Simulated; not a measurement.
System: TiGe2.

```xyz
6
Lattice="3.5964 0.0000 0.0000 0.0000 3.5964 0.0000 0.0000 0.0000 8.5274" Properties=species:S:1:pos:R:3 pbc="T T T"
Ti    0.0000    0.0000    6.4196
Ti    0.0000    0.0000    2.1078
Ge    1.7982    0.0000    0.0000
Ge    0.0000    1.7982    0.0000
Ge    1.7982    1.7982    5.5094
Ge    1.7982    1.7982    3.0180
```

Space group P4/mmm; a structure generated by program, which may or may not match a known phase; computed without spin polarisation.

Theory: DFT PBE, scalar-relativistic, plane waves, PAW.

Q: What will maps of the valence pseudo-density and electron localisation function show?

A: Ti–Ge (2.77 Å): ρ is about 0.26 e/Å³ halfway; the ELF is about 0.40 at the midpoint.

Q: Metal or insulator at this level of theory?

A: It has no gap at the Fermi level at this level of theory.

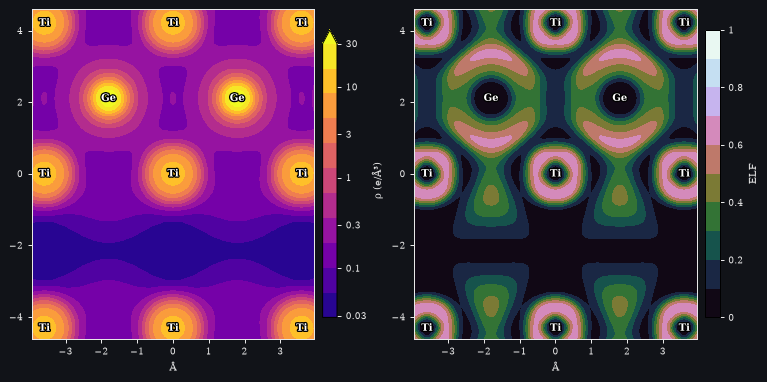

Computed valence pseudo-density and electron localisation function on the (010) plane of the conventional cell, in this order. 

The PBE cell relaxation behind this (6 atoms in its input) took 5.8 min of wall time on one thread of Arm Neoverse V2, with a peak memory of 0.6 GiB. The host was shared, so the time is rough. The program was a development build.
